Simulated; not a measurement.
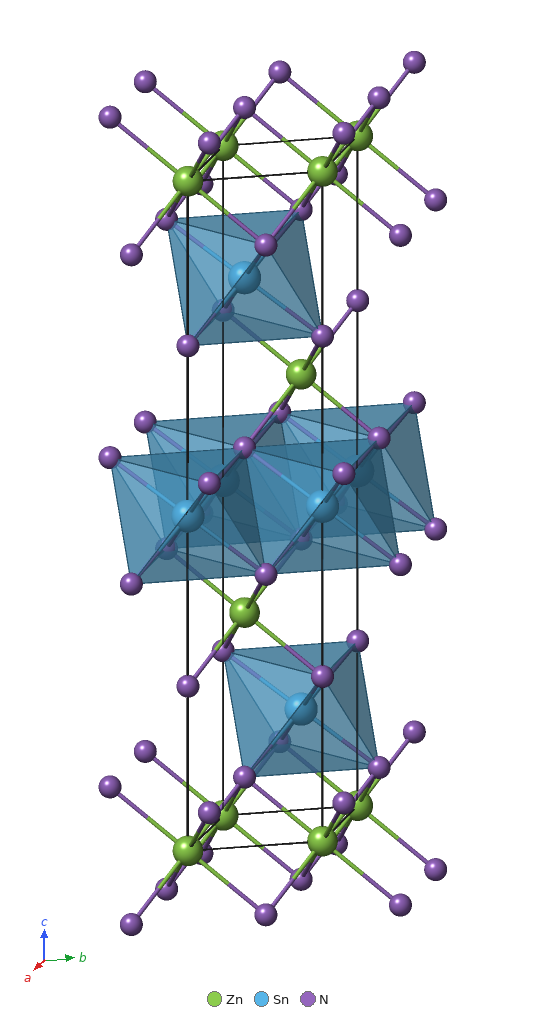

View slightly off an axis, drawn as a polyhedral model. Lines trace the edges of the conventional unit cell. Some neighbours outside the box are added.

ZnSnN2, α-NaFeO₂ type, space group R-3m (No. 166), a = 3.167 Å, b = 3.167 Å, c = 15.758 Å, α = 90.00°, β = 90.00°, γ = 120.00°. Its origin is a structure type filled with these elements by a generator (whether the compound takes this form wasn't checked). The cell was then strained or its atoms displaced on purpose. The program was used for an electronic-structure calculation on it.

This one geometry was computed with an electronic-structure code (DFT, plane waves, PAW) at three levels of theory: HSE06, PBE and r2SCAN. It was relaxed with r2SCAN and then strained.

> Which level gives the highest pressure at this volume, and what does that say about its equilibrium volume?

Highest: PBE (3.2 GPa), which points to the largest equilibrium volume. Lowest, with the smallest volume: HSE06 (-4.9 GPa). Levels within 0.5 GPa of each other can't be told apart.

> How does the band gap change with the level of theory?

PBE: a gap of 0.64 eV, indirect; r2SCAN: a gap of 1.08 eV, indirect; HSE06: a gap of 1.77 eV, indirect.

> Collect the results in a table.

| level | cutoff (eV) | k-mesh of the run's cell | gap (eV) | pressure (GPa) |
| --- | --- | --- | --- | --- |
| HSE06 | 420 | 6×6×6 | 1.77 | -4.9 |
| PBE | 420 | 10×10×10 | 0.64 | 3.2 |
| r2SCAN | 500 | 10×10×10 | 1.08 | -3.2 |

Gaps are taken on the k-mesh, the band path or extra points of each run.

Wall-clock times with 4 atoms in the input: PBE single point, 2.3 s; r2SCAN single point, 5.3 s; HSE06 single point, 88 s. They ran on 4 threads (processor not recorded). The times give a sense of scale, and aren't a controlled comparison. The program was a development build.
